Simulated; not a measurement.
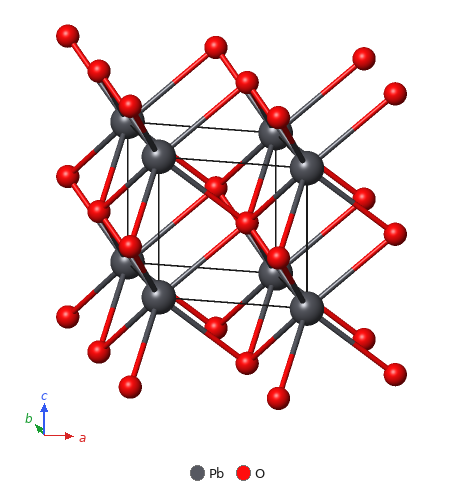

The crystal in a ball-and-stick representation, seen slightly off an axis. The lines enclose the conventional unit cell; boundary atoms appear with their images. A few atoms beyond the faces are included. Cell: a = 3.57 Å, b = 3.57 Å, c = 3.30 Å, α = 90.00°, β = 90.00°, γ = 120.00°.

Origin of the cell: a structure type filled with these elements by a generator (whether the compound takes this form wasn't checked). Earlier steps of the study, as a rule a relaxation of our own, may have changed the cell and positions, so they can lie some per cent off the listed ones. The program was used for an electronic-structure calculation on it.

Question: Describe the crystal.

Answer: The formula is PbO. Space group P-6m2 (No. 187), lattice primitive hexagonal. In terms of structure types, this is tungsten carbide (WC) type. One cell contains 1 Pb, 1 O, 2 atoms in all. The neighbours of Pb are six O in a trigonal prismatic arrangement at about 2.6 Å. The neighbours of O are six Pb in a trigonal prismatic arrangement at about 2.6 Å. The bonds build a three-dimensional framework.

The numbers come from an electronic-structure code, DFT PBE, scalar-relativistic, plane waves, PAW, using plane waves up to 420 eV, k-points on a 12×12×10 grid, Gaussian smearing of 0.05 eV, no spin polarisation.

Question: What does the calculation say: metal or gapped?

Answer: No gap: in this calculation bands cross the Fermi level.

Question: What does a Bader analysis give?

Answer: Pb +1.17 e; O -1.17 e.

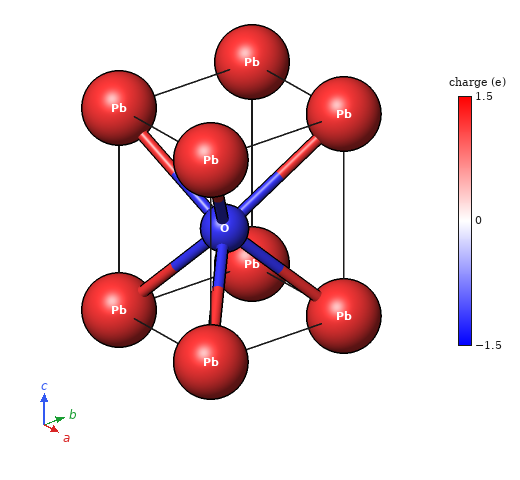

The atoms coloured by those charges. The run's cell of 2 atoms is drawn.

Question: Is the structure in equilibrium?

Answer: Yes. All forces vanish to within 0.01 eV/Å. The pressure is 0.0 GPa, close to zero.

Cost: the PBE single point behind this (2 atoms in its input) took 17 s of wall time on 2 threads of Arm Neoverse V2, with a peak memory of 0.38 GiB. The command was `dft run input.yaml --threads 2 --pin off --max-ram 2662MiB --backend cpu --events-out ev --progress --plain --runs-dir out`. The host was shared, and the program was a development build.
